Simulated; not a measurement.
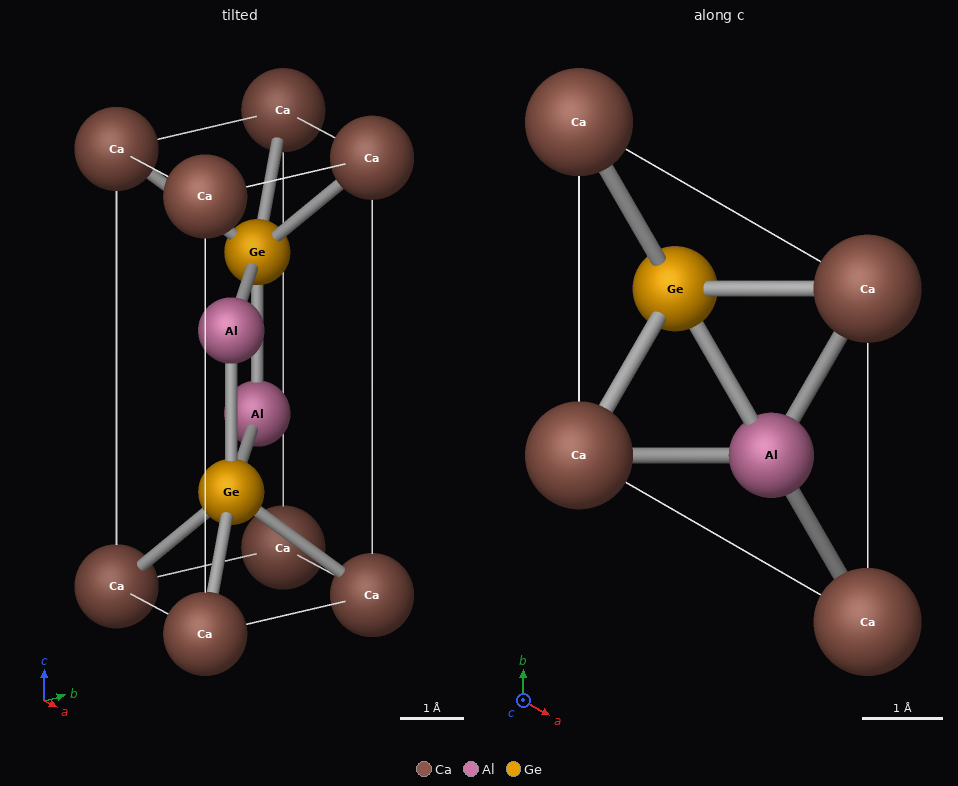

The image is a ball-and-stick drawing of a crystal, viewed slightly off an axis and along the c axis. Atoms at the boundary of the conventional unit cell (the box) are drawn once for each face, edge or corner they touch. Cell: a = 4.176 Å, b = 4.176 Å, c = 7.177 Å, α = 90.00°, β = 90.00°, γ = 120.00°.

Describe the crystal.

Formula: CaAl2Ge2. Space group P-3m1 (No. 164), lattice primitive hexagonal. It belongs to the family called CaAl₂Si₂ type. Atoms per cell: 5 (1 Ca, 2 Al, 2 Ge). Each Ca has six Ge in an octahedral arrangement at about 3.0 Å. The coordination shell of Al holds four Ge in a tetrahedral arrangement at about 2.5 to 2.6 Å. Ge is linked to four Al and three Ca (about 2.5 to 2.6 Å to Al, 3.0 Å to Ca). With all bonds counted the structure is a three-dimensional framework. Leaving out the bonds to Ca, what remains is AlGe layers parallel to (001).

Starting structure: a measured structure from the Crystallography Open Database. Earlier steps of the study may have refined or changed the cell and positions. It was the input of a calculation with the program.

Time and hardware: the run behind this (15 atoms in its input) needed 10 min on one thread of Intel Xeon at 2.5 GHz (Skylake/Cascade Lake), with a peak memory of 1 GiB. The host was shared, so the time is rough. The program was a development build.
